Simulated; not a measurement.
CdS: Wannier-function calculation

CdS (P6₃/mmc, 4 atoms in the cell), computed with DFT, PBE, plane waves, PAW, no spin polarisation.

The structure was built on a prototype by a generator. The geometry comes from this level: r2SCAN. It belongs to a series of runs on one base structure; here: no frozen window. Figures and captions count atoms from 1; the log counts them from 0 in places.

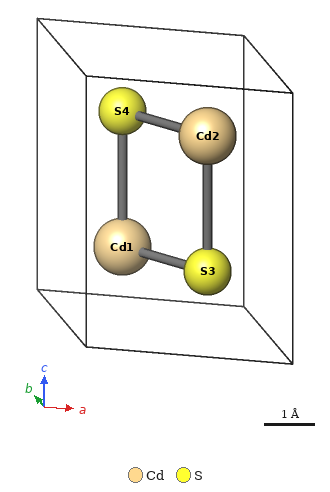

Figure 1. The input geometry (ball-and-stick view of the cell of the calculation, seen slightly off an axis; atoms are numbered from 1 in the order of the input). Near neighbours in the crystal (not all of them lie inside the picture): Cd has 5 S at 2.55 to 2.87 Å; S has 5 Cd at 2.55 to 2.87 Å.

## Summary

```tsv
quantity	value
outcome	converged
space group (tolerance 0.01 Å)	P6₃/mmc (194)
electrons treated	52
free energy	−18315.2888 eV
total spread of the Wannier functions	12.580 Å²
Fermi energy	7.314 eV
gap on the k-point mesh	1.00 eV
hardware	4 threads of AMD EPYC (Zen 3), 189 GiB of memory available, shared host
wall time	74 s (CPU time 1.7 min)
peak memory	0.6 GiB
```

Settings noted for this run: no frozen window.

## The input
```yaml
crystal:
  lattice:
    - [4.4085296404, 0.0, 0.0]
    - [-2.2042648202, 3.817898662, 0.0]
    - [0.0, 0.0, 5.7481181855]
  atoms:
    - { symbol: Cd, position: [0.3333333333, 0.6666666667, 0.25] }
    - { symbol: Cd, position: [0.6666666667, 0.3333333333, 0.75] }
    - { symbol: S, position: [0.6666666667, 0.3333333333, 0.25] }
    - { symbol: S, position: [0.3333333333, 0.6666666667, 0.75] }
kpoints:
  mp_grid: { grid: [6, 6, 4] }
  band_path:
    path:
      - [[0.0, 0.0, 0.0], [0.5, 4.173064591008e-17, 0.0], [0.3333333333333, 0.3333333333333, 0.0], [0.0, 0.0, 0.0], [0.0, 0.0, 0.5], [0.5, 4.173064591008e-17, 0.5], [0.3333333333333, 0.3333333333333, 0.5], [0.0, 0.0, 0.5]]
      - [[0.5, 4.173064591008e-17, 0.5], [0.5, 4.173064591008e-17, 0.0]]
      - [[0.3333333333333, 0.3333333333333, 0.5], [0.3333333333333, 0.3333333333333, 0.0]]
    npoints: 10
hamiltonian:
  xc: pbe
scf:
  occupations: { method: fixed }
  n_extra_bands: 16
output:
  forces: false
  stress: false
  eigenvalues: true
  wannier:
    kmesh: [6, 6, 4]
    projections: [{ species: Cd, l: d, shell: 4 }, { species: S, l: p, shell: 3 }]
    minimise: true
    write_hr: true
    conv_tol: 1.0e-08
    max_iter: 1000
    disentanglement: { window: [-14.11, 22.64] }
```

## File wannier.win
```
! dft wannier90 interface
! projections by site (counted from 0) and shell: 0 4D, 1 4D, 2 3P, 3 3P
! states of the run's bands (counted from 1): 1-45
num_bands = 45
num_wann  = 16
num_iter  = 2000
conv_tol = 1e-8
conv_window = 5
dis_win_min = -14.11
dis_win_max = 22.64
dis_num_iter = 10000
guiding_centres = true
write_hr = true

begin unit_cell_cart
Ang
        4.408529640444412                      0.0                      0.0
       -2.204264820222206       3.8178986619615385                      0.0
                      0.0                      0.0             5.7481181855
end unit_cell_cart

begin atoms_frac
Cd        0.3333333333333333       0.6666666666666666                     0.25
Cd        0.6666666666666666       0.3333333333333333                     0.75
S         0.6666666666666666       0.3333333333333333                     0.25
S         0.3333333333333333       0.6666666666666666                     0.75
end atoms_frac

mp_grid = 6 6 4
```

Launch command:
```bash
dft run input.yaml --threads 4 --pin off --max-ram 3686MiB --backend cpu --events-out ev --progress --plain --runs-dir out
```

## What the program printed
```
scf.n_extra_bands = 16 over 26 filled bands (N_el = 52.0): the run solves 42 bands
Engine: dft, x86_64-unknown-linux-gnu
Pseudopotentials: kind: paw
Pseudopotential: Cd, paw, valence charge 20, recommended cutoff 420 eV (normal), Cd.paw
Pseudopotential: S, paw, valence charge 6, recommended cutoff 420 eV (normal), S.paw
Functional definition: PBE
  parameter kappa = 0.804
  parameter beta = 0.06672455060314922
  exchange = pbe_x(kappa = kappa, mu = beta*pi^2/3)
  correlation = pbe_c(beta = beta)
Crystal: 4 atoms, lattice volume = 96.748 Å³
Basis set: ecut = 420 eV, 1885 PW (Γ)
Bands: 42, of which v1, the nominal top of the filled ones, is band 26 counted from 1 (25 counted from 0)
Symmetry: 24 space group operations
Space group: P63/mmc (ITA 194), of the structure as read, at distance tolerance 4.6e-5 Å
k-points: 21 of 144
Non-local potential: Cd, projectors of the file, l = 0: 3, l = 1: 2, l = 2: 2, l = 3: 1
Non-local potential: S, projectors of the file, l = 0: 2, l = 1: 2, l = 2: 2
PAW form: soft (Blöchl's): semilocal exchange-correlation on the pseudo side does not see the compensation charge
PAW one-centre angular grid: Cd, 590 points (default); XC on 64 Gauss nodes
PAW one-centre angular grid: S, 110 points (default); XC on 64 Gauss nodes
Initial density: superposition of atomic densities (neutral atoms: chi_scale 0, normalization atom), corrected by the library's trained network
Initial wavefunctions: pseudopotential atomic-orbital guess
Functional: x = pbe(κ = 0.804, μ = 0.2195149727645171), c = pbe(β = 0.06672455060314922)
SCF iter   1: F=—  HF=-18315.287252 eV  |F-HF|=—  |Δ(HF+E_count)|=         —  Δρ=8.41e-4  dr2=9.11e-4  ethr=1.77e-3  ⟨swp⟩=5.0  Hψ=2916  notcnv=0  defer=292
preconditioner: auto → Resta (q_TF=auto, 2.460 Å⁻¹)  ε∞=3.1  [insulator: Δε(μ)=1.010 eV  Ē_g=15.472 eV  n_scr=22 (ndim 8)  ℏωp=22.7 eV  f_vac=0.132  ε∞_Penn≈3.1]
SCF iter   2: F=—  HF=-18315.288540 eV  |F-HF|=—  |Δ(HF+E_count)|=   1.29e-3  Δρ=3.65e-4  dr2=5.85e-5  ethr=1.75e-6  ⟨swp⟩=2.1  Hψ=1474  notcnv=0  defer=294
SCF iter   3: F=—  HF=-18315.288719 eV  |F-HF|=—  |Δ(HF+E_count)|=   1.80e-4  Δρ=2.00e-4  dr2=1.73e-5  ethr=1.13e-7  ⟨swp⟩=2.5  Hψ=1096  notcnv=0  defer=291
SCF iter   4: F=—  HF=-18315.288792 eV  |F-HF|=—  |Δ(HF+E_count)|=   7.21e-5  Δρ=2.28e-5  dr2=5.01e-7  ethr=3.33e-8  ⟨swp⟩=2.0  Hψ=1116  notcnv=0  defer=294
iter 5 did not close the SCF: its close was put off for the readings that it lacked (scf_convergence_deferred on its scf_iter line)
SCF iter   5: F=-18315.288793 eV  HF=-18315.288792 eV  |F-HF|=6.13e-8  |Δ(HF+E_count)|=   9.63e-7  Δρ=9.88e-6  dr2=9.86e-8  ethr=9.64e-10  ⟨swp⟩=2.0  Hψ=1092  notcnv=0  defer=294
SCF iter   6: F=-18315.288793 eV  HF=-18315.288793 eV  |F-HF|=7.72e-9  |Δ(HF+E_count)|=   8.22e-8  Δρ=2.92e-6  dr2=6.46e-9  ethr=1.90e-10  ⟨swp⟩=8.9  Hψ=4735  notcnv=0
SCF 1 converged in 6 iterations: F = -18315.288793 eV  dr2 = 6.46e-9
  greatest PAW one-centre occupation: 1.000 electrons in one spin orbital (limit 2), on the Cd atom at site 1 (counted from 0), in its partial waves of l = 0
```

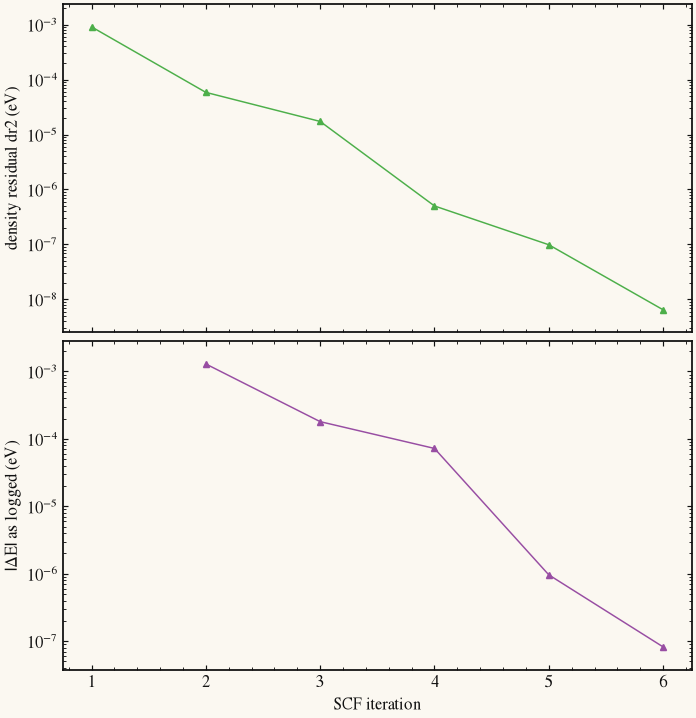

Figure 2. Convergence of the self-consistent field: density residual dr2 and size of the energy change against the SCF iteration. The residual falls at every step.

```
NSCF: frozen V_eff on 93 k-points
NSCF: frozen V_eff on 25 k-points
the Wannier pass solved 25 of the 144 points of its mesh, and has the states at the others by symmetry: states obtained by the crystal's operations at points that were solved too leave a residual of 5.17e-13 eV (read by the count's bands and the next), within 5.56e-6 eV
NSCF: frozen V_eff on 25 k-points
the Wannier pass solved 25 of the 144 points of its mesh, and has the states at the others by symmetry: states obtained by the crystal's operations at points that were solved too leave a residual of 5.86e-13 eV (read by the count's bands and the next), within 5.56e-6 eV
SCF converged after 6 iterations
Free energy (F): -18315.288793 eV
Harris-Foulkes:  -18315.288793 eV  (|F-HF|=7.72e-9)
Internal energy: -18315.288793 eV  (E = F + TS)
E sigma→0 (E₀):  -18315.288793 eV
Fermi energy:    7.314373 eV
--- Per-component energies (eV) ---
  E_band       = -996.553863
  E_kinetic    = 1223.075643
  E_local      = -7948.761155  (includes V_loc(G=0)·N_el)
  E_nonlocal   = 125.231621
  E_hartree    = 3656.794162
  E_xc         = -547.293452
  E_vxc        = -617.567107  (∫ρ·V_xc dr)
  E_paw        = -9368.452601  (= ΣΔE_a)
  E_vpaw       = -1092.125163  (= ΣTr[D̂ρ^β])
  E_aug_tail   = 0.000031  (compensation charges beyond the density's cutoff)
  E_ewald      = -5455.883040
  E_smearing   = -0.000000  (= −TS)
  E_closure    = -0.000000  (closes the sum)
  Σ components = -18315.288793   (vs F -18315.288793, Δ=0.00e0)
--- Band table (eV; the first three rows and the last of 21) ---
  k-point 0: bands = ["-94.1257", "-94.1256", "-55.2026", "-55.2026", "-55.2021", "-55.2021", "-55.1940", "-55.1926", "-5.1054", "-4.4113", "-0.4840", "-0.4840", "-0.4712", "-0.4712", "-0.1349", "-0.1349", "-0.1102", "0.0711", "0.0711", "0.7195", "3.6086", "6.0916", "6.0916", "6.9610", "7.0396", "7.0396", "8.3144", "8.3960", "12.9764", "12.9764", "14.4100", "14.4100", "16.2414", "16.4266", "16.5563", "16.5563", "17.9967", "18.1076", "18.1076", "19.4377", "20.0061", "22.4467"]
  k-point 1: bands = ["-94.1257", "-94.1257", "-55.2025", "-55.2025", "-55.2022", "-55.2022", "-55.1938", "-55.1928", "-4.9800", "-4.4787", "-0.4988", "-0.4988", "-0.4952", "-0.4952", "-0.1531", "-0.0843", "-0.0843", "0.0557", "0.0557", "0.3081", "4.2035", "6.0972", "6.2443", "6.2443", "6.9224", "6.9224", "8.8867", "9.6103", "12.8881", "12.8881", "13.8285", "13.8285", "15.1024", "15.1851", "16.9385", "17.2963", "17.2963", "18.9781", "18.9781", "19.4662", "22.0072", "22.3254"]
  k-point 2: bands = ["-94.1257", "-94.1257", "-55.2023", "-55.2023", "-55.2023", "-55.2023", "-55.1933", "-55.1933", "-4.7003", "-4.7003", "-0.5142", "-0.5142", "-0.5142", "-0.5142", "-0.1069", "-0.1069", "0.0011", "0.0011", "0.0011", "0.0011", "5.1299", "5.1299", "6.6003", "6.6003", "6.6003", "6.6003", "10.2102", "10.2102", "13.0936", "13.0936", "13.0936", "13.0936", "13.7228", "13.7228", "17.9394", "17.9394", "18.8461", "18.8461", "18.8461", "18.8461", "22.5516", "22.5516"]
  k-point 20: bands = ["-94.1257", "-94.1257", "-55.2025", "-55.2025", "-55.2024", "-55.2024", "-55.1933", "-55.1933", "-4.3968", "-4.3968", "-0.3641", "-0.3641", "-0.2321", "-0.2321", "-0.1298", "-0.1298", "-0.0749", "-0.0749", "0.3208", "0.3208", "3.0057", "3.0057", "4.6250", "4.6250", "7.3144", "7.3144", "12.1488", "12.1488", "12.9659", "12.9659", "14.0456", "14.0456", "15.0892", "15.0892", "17.1679", "17.1679", "20.0619", "20.0619", "20.5835", "20.5835", "22.0560", "22.0560"]
Wannier search: line search 1 of at most 1000: gauge-dependent spread (as the search counts it) 0.0260650 Å², largest recent change 2.4e-2 Å² and fall left 3.6e-7 Å² against conv_tol 1.0e-8 Å², 0 stops escaped
WARN: [file] 696 periodic images of 576 elements of H(R) lie 4.88e-4 to 1.95e-3 Å beyond their element's nearest image, near the 9.77e-4 Å window within which an element is shared among its images; whether they share it moves the interpolated H(k) by 1.3e-3 eV (Frobenius norm, root mean square over the Brillouin zone); at the model's own mesh points H(k) does not change
```

## File wannier.spreads.toml
```
omega_i_ang2 = 12.553756461741159
omega_d_ang2 = 0.00021940370073310044
omega_od_ang2 = 0.025841543855260253
omega_total_ang2 = 12.579817409297153
least_projectability = 0.8834270902172997
b_vectors_match_mmn = true
n_iter = 8
converged = true
rejected_fitted_steps = 0
dis_converged = true
dis_n_iter = 660
dis_n_moved = 0

[[wannier]]
r = [2.2042648203541084, 1.2786283359619657, 4.311088639101145]
spread = 0.5247020637758553

[[wannier]]
r = [-0.0000000000920771116908694, 2.539270325917072, 1.4370295463505691]
spread = 0.5247020638811843

[[wannier]]
r = [-0.00000000009071738509624605, 2.5511069177290717, 1.4370295463549054]
spread = 0.5247147663869001

[[wannier]]
r = [2.204264820349499, 1.2667917441481669, 4.31108863911586]
spread = 0.5247147665024592

[[wannier]]
r = [-0.00000000000845590848149553, 2.544886593047352, 1.4370295462865033]
spread = 0.5255677547732329

[[wannier]]
r = [2.2042648202205957, 1.2730120689721547, 4.3110886390406735]
spread = 0.5255677547784074

[[wannier]]
r = [0.0000000000030348284708579325, 2.5456438610659715, 1.4370295462915428]
spread = 0.5255677561010046

[[wannier]]
r = [2.2042648202230994, 1.2722548009134995, 4.311088639031374]
spread = 0.525567756102344

[[wannier]]
r = [-0.00000000008443578204431909, 2.5454212788765873, 1.4370295468142633]
spread = 0.5306027544113778

[[wannier]]
r = [2.2042648203463875, 1.2724773830038993, 4.311088639595577]
spread = 0.5306027544273348

[[wannier]]
r = [0.0000001805452772394891, 2.5852589647741446, 4.31108865126156]
spread = 1.2182652456502865

[[wannier]]
r = [2.2042646911248074, 1.2326396880705632, 1.437029559426165]
spread = 1.2182652463385537

[[wannier]]
r = [0.000000010731621262150905, 2.5049085031498732, 4.311088651256918]
spread = 1.218265552829756

[[wannier]]
r = [2.20426481254516, 1.3129900071260736, 1.437029559434076]
spread = 1.2182655631552066

[[wannier]]
r = [2.2042648121159045, 1.272632964137701, 1.4370297505409653]
spread = 1.2222228050798574

[[wannier]]
r = [0.000000011320558743197374, 2.5452656883549465, 4.311088828951898]
spread = 1.2222228051024793

[[curvature_check]]
after_line_search = 8
omega_tilde_before_ang2 = 0.026060947555993353
krylov_steps = 59
lowest_ritz_value_ang2 = -2.539653235910265e-7
residual_ang2 = 3.197474009220214e-20
settled = true
first_negative_step = 6
curvature_along_ang2 = -2.539090690277947e-7
angle_rad = 0.0
omega_tilde_lowest_ang2 = 0.026060947555993353
outcome = "no-descent"
```

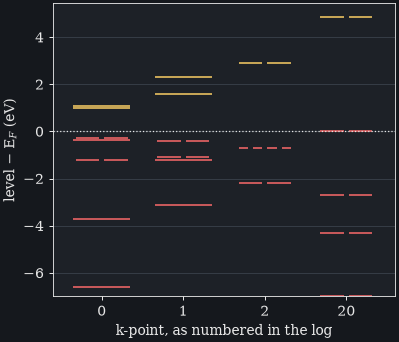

Figure 3. Kohn–Sham levels near the Fermi level (dotted) at the few k-points that the log prints; levels within 0.02 eV of each other stand side by side. Among these points the highest filled and lowest empty levels are 1.00 eV apart, which is the gap on the mesh.
